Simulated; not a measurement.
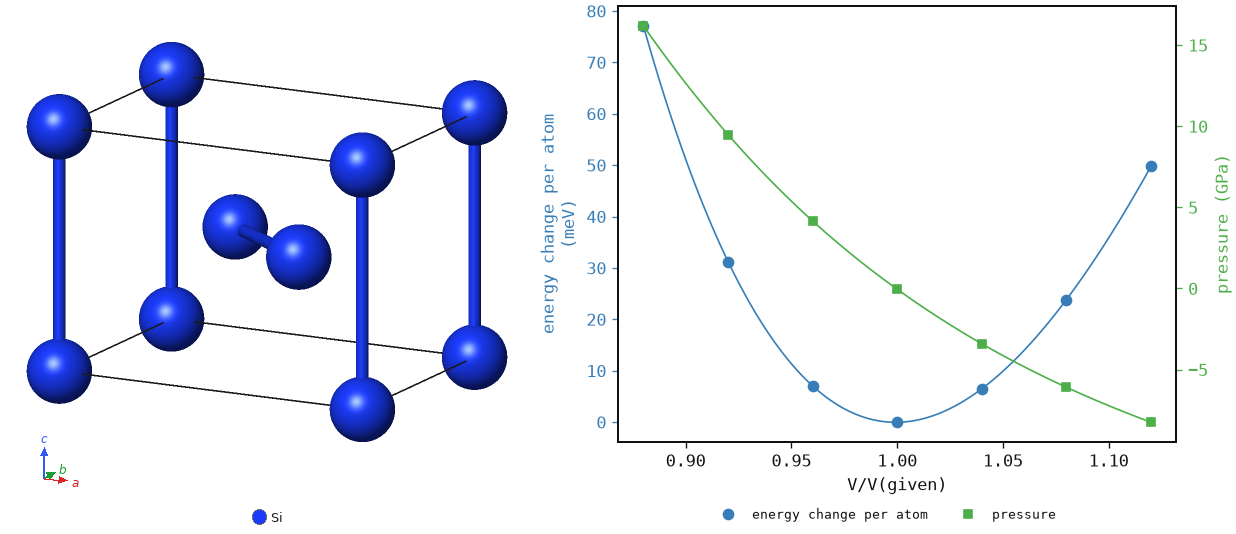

Plotted: energy change per atom and pressure against V/V(given) for Si, space group P6/mmm (No. 191). The conventional cell is drawn beside the plot.

Cell as given: a = 4.431 Å, b = 4.431 Å, c = 2.540 Å, α = 90.00°, β = 90.00°, γ = 120.00°; 3 atoms.

Calculation: plane-wave DFT, scalar-relativistic PAW made under PBE with cores redone for the functional, no dispersion; the given relaxed cell is scaled uniformly, energy at zero smearing counts from the unscaled cell, pressure at the given Fermi-Dirac smearing is positive in compression. Level: r2SCAN, no spin polarisation.

wave cutoff 500 eV; smearing width 0.1 eV; k mesh 9×9×14.

V(given) is 14.40 Å³/atom.

Question: How stiff is the solid, and where is its volume at rest?

Answer: A third-order Birch–Murnaghan fit gives V0 = 14.39 Å³/atom, B0 = 94.6 GPa and B′ = 4.7.

Question: How does the pressure vary with V/V(given)?

Answer: It falls from 16.19 GPa at V/V(given) 0.88 to −8.25 GPa at 1.12, and changes sign near 1.00.

The computed values:

| V/V(given) | energy change per atom (meV) | pressure (GPa) |
| --- | --- | --- |
| 0.88 | 77.11 | 16.19 |
| 0.92 | 31.23 | 9.49 |
| 0.96 | 7.03 | 4.16 |
| 1.00 | 0.00 | −0.05 |
| 1.04 | 6.49 | −3.41 |
| 1.08 | 23.78 | −6.09 |
| 1.12 | 49.81 | −8.25 |

Time and hardware: 7 timed runs behind this (r2SCAN equation of state; inputs of 3 atoms) needed 7.9 to 12 s of wall time each (median 9.9 s), on one thread of Intel Xeon Platinum 8259CL (Skylake/Cascade Lake). Launch command: `dft run input.yaml --threads 1 --pin off --max-ram 3584MiB --backend cpu --events-out ev --progress --plain --runs-dir out`. The hosts were shared, so the times are rough. The program was a development build.
